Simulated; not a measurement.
## Single-point calculation of CuO (part 2 of 2)

The same run, continued: CuO (P6₃mc, 4 atoms in the cell); DFT LDA+U+J, spin-orbit coupling, plane waves, PAW, U = 7 eV, J = 0.7 eV on Cu atom 1 d; U = 7 eV, J = 0.7 eV on Cu atom 2 d; cutoff 420 eV, 7×7×4 k-mesh, Gaussian smearing of 0.05 eV. The structure was built on a prototype by a generator; it need not be a known phase. It belongs to a series of runs on one base structure; here: from atoms, default search.

Geometry of the input (Å; fractional positions):
```
3.2880  0.0000  0.0000
-1.6440  2.8475  0.0000
0.0000  0.0000  5.3850
Cu 0.6667  0.3333  0.0000
Cu 0.3333  0.6667  0.5000
O  0.6667  0.3333  0.6252
O  0.3333  0.6667  0.1252
```

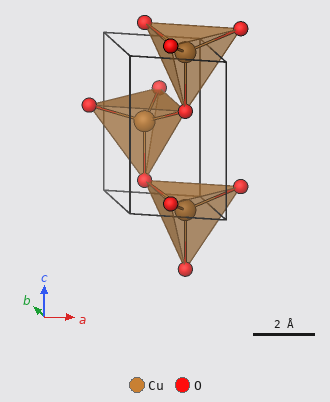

*The structure as given in the input (polyhedral view of the cell of the calculation, seen slightly off an axis; polyhedra are completed across the faces of the cell).*

Output, continued:
```
--- Per-component energies (eV) ---
  E_band       = -1055.537904
  E_kinetic    = 935.735329
  E_local      = -10688.397083  (includes V_loc(G=0)·N_el)
  E_nonlocal   = 905.349340
  E_hartree    = 4626.194243
  E_xc         = -315.195686
  E_vxc        = -407.074233  (∫ρ·V_xc dr)
  E_hubbard    = 2.377799  (on-site DFT+U / exact-exchange correction)
  E_vhub       = -55.689572  (the Hubbard potential's part of the band-sum identity)
  E_paw        = -3491.799730  (= ΣΔE_a)
  E_vpaw       = -997.854672  (= ΣTr[D̂ρ^β])
  E_aug_tail   = 0.005443  (compensation charges beyond the density's cutoff)
  E_ewald      = -6191.243701
  E_core_change = 1.098330  (= ΣΔE_core)
  E_smearing   = -0.006087  (= −TS)
  E_closure    = -0.000000  (closes the sum)
  Σ components = -14215.881805   (vs F -14215.881805, Δ=0.00e0)
--- DFT+U+J on-site energies (Liechtenstein; fll double counting; per corrected site; eV) ---
  site 0 (l=d): U=7.0000  J=0.7000  Tr N=9.5945  E_int=277.042655  E_dc=275.853756  E_U=1.188900
  site 1 (l=d): U=7.0000  J=0.7000  Tr N=9.5945  E_int=277.042655  E_dc=275.853756  E_U=1.188900
--- Hubbard shell moments (per corrected site; Tr N, ν in electrons; μ in μ_B) ---
  shell 0: Tr N=9.5945  μ_S=(-0.0000, -0.0000, +0.1268)  μ_L=(-0.0000, -0.0000, +0.0393)  μ=(-0.0000, -0.0000, +0.1661)  ν=0.0240 along (-0.000, +0.000, +1.000)
  shell 1: Tr N=9.5945  μ_S=(+0.0000, +0.0000, -0.1268)  μ_L=(-0.0000, -0.0000, -0.0393)  μ=(-0.0000, -0.0000, -0.1661)  ν=0.0240 along (+0.000, -0.000, -1.000)
--- Forces (eV/Å), atoms counted from 1 ---
  atom   1  Cu     0.00000000    -0.00000000    -0.06893201
  atom   2  Cu    -0.00000000     0.00000000    -0.06893201
  atom   3  O      0.00000000     0.00000000     0.06892774
  atom   4  O      0.00000000     0.00000000     0.06892774
  max |Σ_I F_I| component: 8.54e-6 eV/Å
--- Stress (GPa, compression-positive) ---
      -17.096372       0.000000      -0.000000
        0.000000     -17.096372      -0.000000
       -0.000000      -0.000000     -15.128614
  P = ⅓ Tr σ = -16.4405 GPa (-164.405 kbar)
--- Band table (eV; the first three rows and the last of 36) ---
  k-point 0: bands = ["-102.3679", "-102.3679", "-102.1967", "-102.1967", "-61.9353", "-61.9353", "-61.8477", "-61.8477", "-59.3962", "-59.3961", "-59.2734", "-59.2734", "-59.2610", "-59.2610", "-59.2059", "-59.2059", "-10.5131", "-10.5131", "-9.9919", "-9.9919", "1.9021", "1.9455", "1.9997", "1.9997", "2.0785", "2.0785", "2.1604", "2.1604", "2.3196", "2.3928", "2.5732", "2.5732", "3.5602", "3.5609", "3.5609", "3.5785", "3.8256", "3.8256", "4.0179", "4.0311", "4.4713", "4.4713", "6.7425", "6.7617", "6.8529", "6.8529", "7.5181", "7.5181", "7.6500", "7.6710", "7.7535", "7.7535", "8.7016", "8.7016", "13.3930", "13.3930", "15.3046", "15.3046", "21.1355", "21.1355"]
  k-point 1: bands = ["-102.3678", "-102.3678", "-102.1966", "-102.1966", "-61.9353", "-61.9353", "-61.8477", "-61.8477", "-59.3962", "-59.3961", "-59.2733", "-59.2733", "-59.2611", "-59.2611", "-59.2059", "-59.2059", "-10.4546", "-10.4546", "-10.0454", "-10.0454", "1.9043", "1.9061", "1.9061", "1.9359", "1.9839", "1.9839", "2.0627", "2.0627", "2.3038", "2.3552", "2.5359", "2.5359", "3.6239", "3.6239", "3.6380", "3.6491", "3.8368", "3.8368", "3.9690", "3.9788", "4.9701", "4.9701", "6.8511", "6.8691", "6.9145", "6.9145", "6.9460", "6.9460", "7.5506", "7.5699", "7.6536", "7.6536", "9.5596", "9.5596", "12.5120", "12.5120", "16.1861", "16.1861", "20.1331", "20.1331"]
  k-point 2: bands = ["-102.3676", "-102.3676", "-102.1964", "-102.1964", "-61.9353", "-61.9353", "-61.8477", "-61.8477", "-59.3961", "-59.3961", "-59.2731", "-59.2731", "-59.2613", "-59.2613", "-59.2059", "-59.2059", "-10.3730", "-10.3730", "-10.1216", "-10.1216", "1.7964", "1.7964", "1.8790", "1.8790", "1.9172", "1.9172", "2.0390", "2.0390", "2.3034", "2.3034", "2.5001", "2.5001", "3.7270", "3.7270", "3.7664", "3.7664", "3.7836", "3.7836", "3.8737", "3.8737", "5.9180", "5.9180", "6.0091", "6.0091", "7.0177", "7.0177", "7.0755", "7.0755", "7.4117", "7.4117", "7.5232", "7.5232", "11.0211", "11.0211", "11.0279", "11.0279", "17.8849", "17.8849", "17.9124", "17.9124"]
  k-point 35: bands = ["-102.3675", "-102.3675", "-102.1964", "-102.1964", "-61.9367", "-61.9367", "-61.8493", "-61.8493", "-59.3992", "-59.3992", "-59.2740", "-59.2740", "-59.2618", "-59.2618", "-59.2086", "-59.2086", "-10.0584", "-10.0584", "-9.7807", "-9.7807", "1.7961", "1.7961", "1.8710", "1.8710", "2.1631", "2.1631", "2.3392", "2.3392", "2.8697", "2.8697", "2.9921", "2.9921", "3.6882", "3.6882", "3.7541", "3.7541", "4.1589", "4.1589", "4.4182", "4.4182", "4.5447", "4.5447", "4.9217", "4.9217", "5.3889", "5.3889", "5.6742", "5.6742", "6.3062", "6.3062", "6.4715", "6.4715", "14.8400", "14.8400", "14.8996", "14.8996", "16.3533", "16.3533", "16.4487", "16.4487"]
Occupation matrices written to [file]
--- Löwdin populations: 4 sites ---
  site symbol       q [e]
     0     Cu     18.0803
     1     Cu     18.0803
     2      O      6.7985
     3      O      6.7985
  spilling = 0.004848 (of n_electrons = 50.000000)
--- Occupation matrices: 2 shells (run DFT+U table (all-electron-ortho-atomic); ε = 7.69e-4) ---
  Cu0 d_3D: site group C3v (3m)
  Cu0 d_3D spinor Tr n = 9.5945  λ = 0.889 0.915 0.946 0.952 0.962 0.965 0.989 0.990 0.993 0.993  [x2-y2 0.34 (T2 1.00) E1/2(1.00) | x2-y2 0.30 (T2 0.99) E3/2(1.00) | z2 0.88 (T2 0.99) E1/2(1.00) | z2 0.94 (T2 0.99) E1/2(1.00) | x2-y2 0.29 (T2 1.00) E1/2(1.00) | xz 0.25 (T2 0.95) E3/2(1.00) | 2× xz 0.33 (E 0.98) E1/2(0.50) | xz 0.31 (E 0.99) E1/2(1.00) | x2-y2 0.25 (E 0.96) E3/2(1.00)]
  Cu1 d_3D: site group C3v (3m)
  Cu1 d_3D spinor Tr n = 9.5945  λ = 0.889 0.915 0.946 0.952 0.962 0.965 0.989 0.990 0.993 0.993  [x2-y2 0.34 (T2 1.00) E1/2(1.00) | x2-y2 0.30 (T2 0.99) E3/2(1.00) | z2 0.88 (T2 0.99) E1/2(1.00) | z2 0.94 (T2 0.99) E1/2(1.00) | x2-y2 0.29 (T2 1.00) E1/2(1.00) | xz 0.25 (T2 0.95) E3/2(1.00) | 2× xz 0.33 (E 0.98) E1/2(0.50) | xz 0.31 (E 0.99) E1/2(1.00) | x2-y2 0.25 (E 0.96) E3/2(1.00)]
  Tr n, λ and their labels are of the run-group-symmetrised matrices; stabiliser: 12 of 24 elements of G0×{1,Θ} (closed), max defect 5.9e-15 at τ = 1.6e-4
```

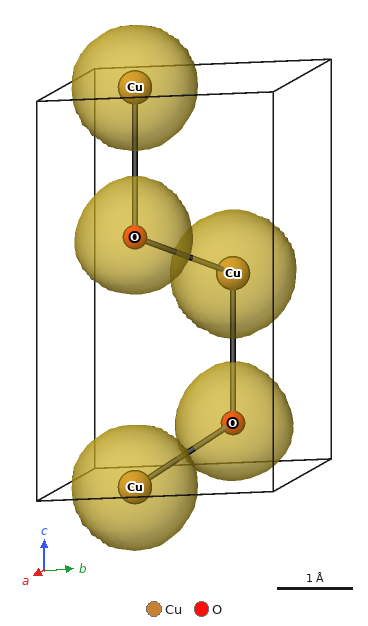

*Isosurface of the valence charge density (pseudo) at 0.8 e/Å³ (yellow), seen slightly off an axis. Sticks mark near contacts. The outline is the calculation cell.*

At this value the density breaks into separate islands; it holds about 85 % of the electrons treated as valence (semicore included). It is pinched off along the Cu–O (2.01 Å) contacts. On the grid the lowest density along these lines, outside the cores, is 0.56 e/Å³ (Cu–O, 2.01 Å). The plotted fields are those of the smooth pseudo-waves, so they aren't physical inside the PAW spheres.

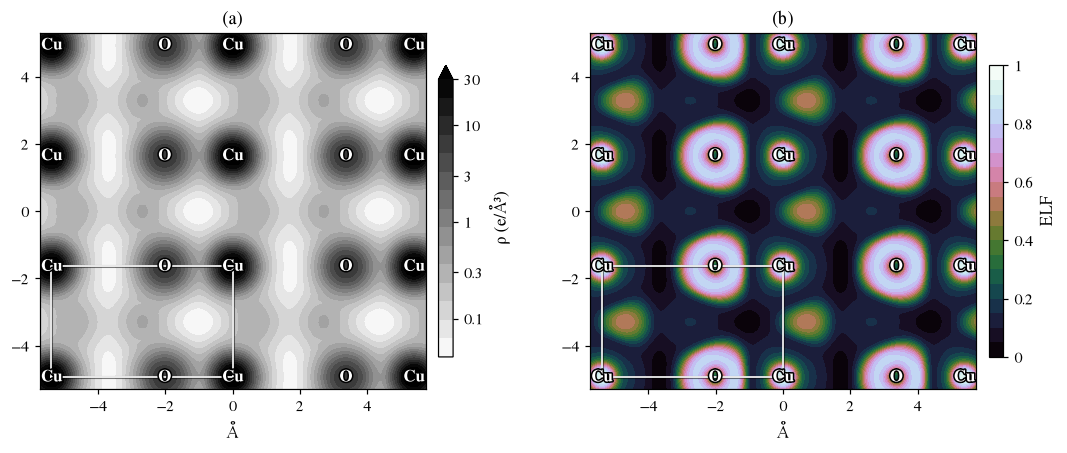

*(a) valence pseudo-density; (b) electron localisation function on the (11̄0) plane of the calculation cell.*

The section cuts through Cu and O sites. Cu–O (2.02 Å): ρ is about 0.57 e/Å³ halfway; the ELF is about 0.15 at the midpoint (a polar contact without a shared pair, in a metal). Away from the nuclei the density in this plane falls to 0.04 e/Å³ at its lowest. The strong features right at Cu lie inside the PAW spheres (semicore, d or f shells) and say nothing about bonding.

Results in brief:

- outcome: converged
- space group (tolerance 0.01 Å): P6₃mc (186)
- electrons treated: 50
- free energy: −14215.8818 eV
- Fermi energy: 6.823 eV
- gap on the k-point mesh: none (metallic)
- net moment of the cell: 0.00 μB
- integrated absolute moment: 0.65 μB
- pressure: −16.44 GPa
- largest force (length of the vector): 0.069 eV/Å
- wall time: 15 s (CPU time 53 s)
- peak memory: 0.82 GiB

The program warns: the SCF threshold is looser than advised for the printed stress. The cell is under a tension of 16.4 GPa at this level, so it is not at its volume of zero pressure.
